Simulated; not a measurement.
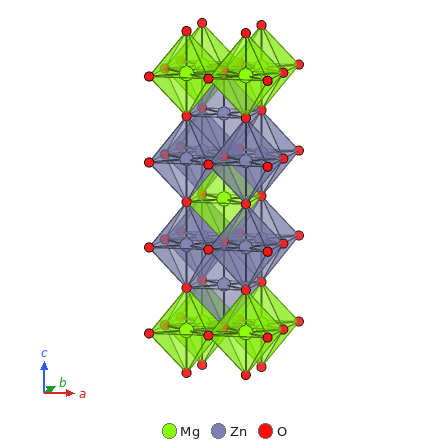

System: MgZn₂O₃, space group I4/mmm (No. 139) (cell built by us, not taken from a database). The picture shows the conventional cell.

Structure:
```yaml
crystal:
  lattice:
    - [-1.52436, 1.52436, 6.44809]
    - [1.52436, -1.52436, 6.44809]
    - [1.52436, 1.52436, -6.44809]
  atoms:
    - { symbol: Mg, position: [0.00000, 0.00000, 0.00000] }
    - { symbol: Zn, position: [0.66734, 0.66734, 0.00000] }
    - { symbol: Zn, position: [0.33266, 0.33266, 0.00000] }
    - { symbol: O, position: [0.83461, 0.83461, 0.00000] }
    - { symbol: O, position: [0.50000, 0.50000, 0.00000] }
    - { symbol: O, position: [0.16539, 0.16539, 0.00000] }
```

Computed with an electronic-structure code: infrared-active and silent optical phonons at the zone centre of an insulator with atoms at rest in the given cell, intensity summed over the level, zero macroscopic field, imaginary frequencies are negative; PAW. Level: PBE, no spin polarisation.

- wave cutoff: 420 eV
- k mesh: 12×12×12
- occupations: fixed
- pressure: 0 GPa

Predict the infrared spectrum of the zone-centre phonons.

The strongest infrared line is at 261.6 cm⁻¹, followed by 226.5 (36 % of it), 340.4 (23 % of it) and 170.7 (15 % of it).

```csv
frequency (cm⁻¹),degeneracy,infrared ((D/Å)²/amu)
122.7,2,0
170.7,2,7.58
211.5,1,0
226.5,1,18.3
261.6,2,50.9
320.4,2,0
340.4,1,11.9
353.1,2,3.6
452.6,1,0
499.5,1,1.13
```

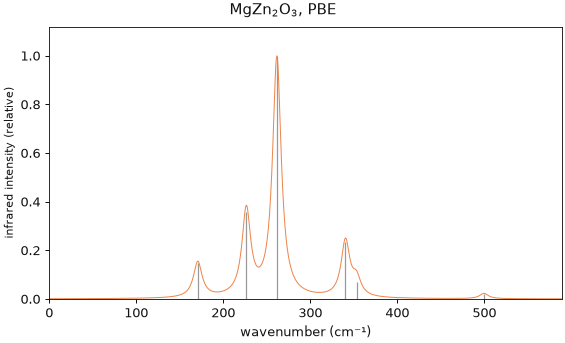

Lines are broadened by Lorentzians of 12 cm⁻¹ full width; the spectrum is scaled to its strongest line. These are zero-field (TO) frequencies; inactive modes don't show.

Timing: a run of the PBE phonon calculation behind this took 8.3 min (wall time) on 4 threads of Intel Xeon 6975P-C (Granite Rapids), with a peak memory of 3.9 GiB. The command was `dft run input.yaml --threads 4 --pin off --max-ram 8192MiB --backend cpu --events-out ev --progress --plain --runs-dir out`. The host was shared, and the program was a development build.
